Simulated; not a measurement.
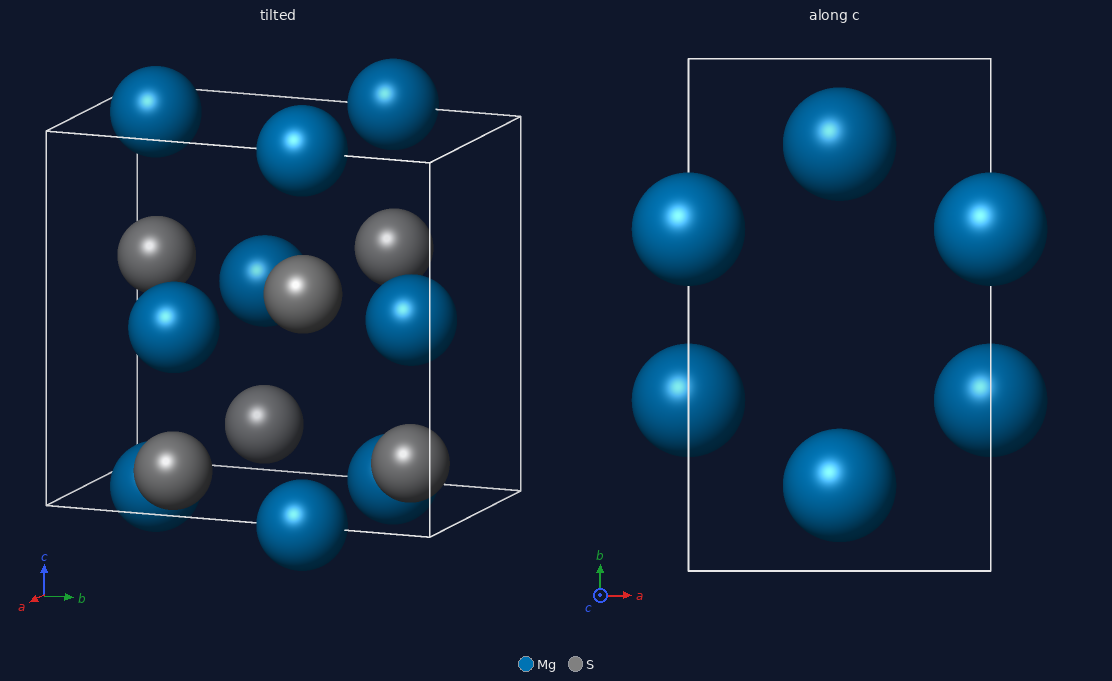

The image is a spheres-only drawing of a crystal, viewed slightly off an axis and along the c axis. The lines enclose the conventional unit cell; boundary atoms appear with their images.

MgS, space group Cmc2_1 (No. 36), a = 4.114 Å, b = 6.978 Å, c = 6.454 Å, α = 90.00°, β = 90.00°, γ = 90.00°. It derives from a structure type filled with these elements by a generator (whether the compound takes this form wasn't checked). The cell was then strained or its atoms displaced on purpose. It was run through an electronic-structure code as a DFT input.

This one geometry was computed with an electronic-structure code (DFT, plane waves, PAW) at three levels of theory: r2SCAN, HSE06 and PBE. It was relaxed with r2SCAN and then strained.

How does the band gap change with the level of theory?

Answer. PBE: a gap of 3.33 eV, direct; r2SCAN: a gap of 4.00 eV, direct; HSE06: a gap of 4.38 eV, direct.

Collect the results in a table.

Answer.
| level | cutoff (eV) | k-mesh of the run's cell | gap (eV) | pressure (GPa) |
| --- | --- | --- | --- | --- |
| r2SCAN | 500 | 12×12×4 | 4.00 | -1.2 |
| HSE06 | 420 | 6×6×4 | 4.38 | -1.2 |
| PBE | 420 | 12×12×4 | 3.33 | -0.2 |

Gaps are taken on the k-mesh, the band path or extra points of each run.

Wall times with 4 atoms in the input: PBE single point, 7.4 s; r2SCAN single point, 16 s; HSE06 single point, 70 s. They ran on 4 threads (processor not recorded). The times give a sense of scale, and aren't a controlled comparison. The program was a development build.
